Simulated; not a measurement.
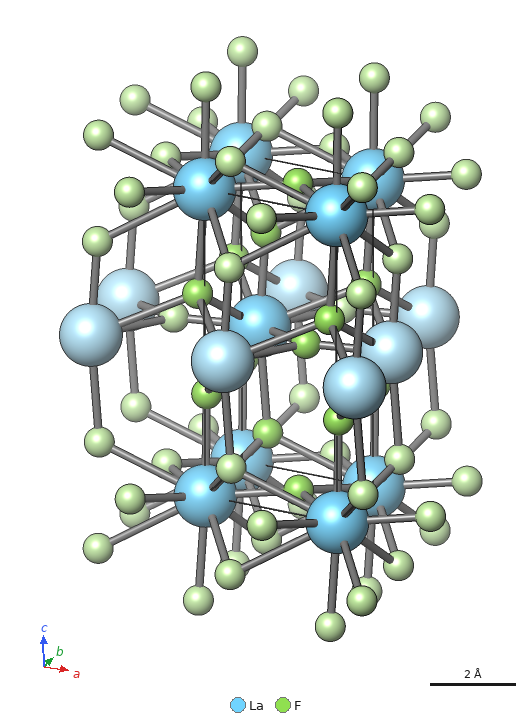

Ball-and-stick drawing of the structure, looking slightly off an axis. The unit cell is drawn as a box. Neighbours across the faces are drawn wherever a bond reaches them, in fainter colours.

LaF3, a = 4.18 Å, b = 4.17 Å, c = 7.46 Å, α = 90.69°, β = 90.42°, γ = 119.54°.

Setup: DFT PBE, scalar-relativistic, plane waves, PAW; plane-wave cutoff 420 eV, an 8×8×4 k-point grid, Gaussian smearing of 0.05 eV, no spin polarisation.

Q: How large a gap does the method give, if there is one?

A: An insulator at this level, with a gap of 5.46 eV on the k-mesh (the true edges may lie between mesh points, so the gap can be somewhat smaller).

Q: What is the computed pressure?

A: The computed pressure is 4.5 GPa (compressed: it would expand). The stress isn't hydrostatic: its largest component is 7.8 GPa in size.

The initial geometry was a structure type known for this compound. The cell was then strained or its atoms displaced on purpose. It went into a calculation with the program.

At this level of theory the cell isn't at rest (compressed, at 4 GPa and force components up to 3.1 eV/Å), so its distances can differ from those at equilibrium, the more so the softer the solid.

Run time: the PBE single point behind this (8 atoms in its input) needed 18 s of wall time on 4 threads of Arm Neoverse V1, with a peak memory of 0.69 GiB. Launch command: `dft run input.yaml --threads 4 --pin off --max-ram 8192MiB --backend cpu --events-out ev --progress --plain --runs-dir out`. The host was shared, and the program was a development build.
